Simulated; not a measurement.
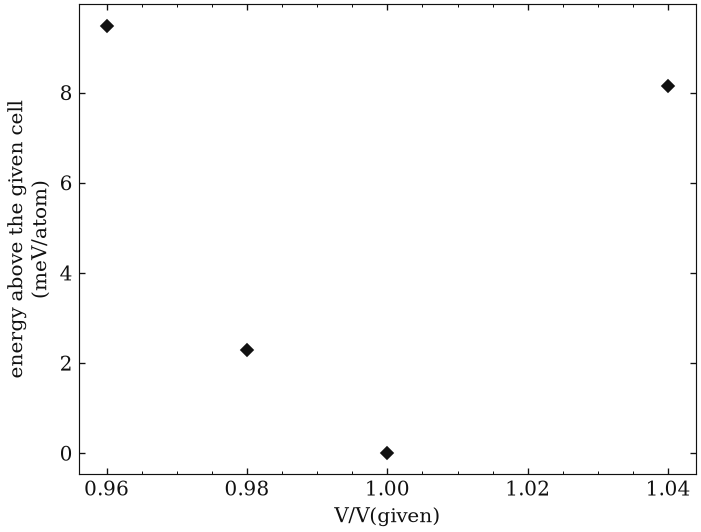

The plot gives the computed energy above the given cell against V/V(given) for ScTe, space group P6_3/mmc (No. 194) (cell built by us, not taken from a database).

Cell as given: a = 4.120 Å, b = 4.120 Å, c = 6.884 Å, α = 90.00°, β = 90.00°, γ = 120.00°; 4 atoms.

Method: plane-wave density functional theory, PAW datasets, Gaussian smearing 0.05 eV: equation of state, the given zero-pressure cell scaled in volume with shape and atoms relaxed (as far as symmetry leaves them free). Level: r2SCAN with rVV10, no spin polarisation. The state reached is without moments.

- exact exchange fraction: 0
- fraction rule: fixed
- exchange screening: 0 1/Å
- wave cutoff: 500 eV
- k mesh: 6×6×4

V(given) is 25.30 Å³/atom.

The point at V/V(given) 1.02 is left out of the plot. What does the calculation give there?

```
V/V(given)  energy above the given cell (meV/atom)
      1.02                                    2.09
```

Caveats: no spin-orbit coupling, which matters for these elements.

Timing: 5 of the runs behind this (inputs of 4 atoms) took 13 s of wall time each, on 4 threads of Arm Neoverse V1. Launch command: `dft run input.yaml --threads 4 --pin off --max-ram 8192MiB --backend cpu --events-out ev --progress --plain --runs-dir out`. The hosts were shared with other jobs. The program was a development build.
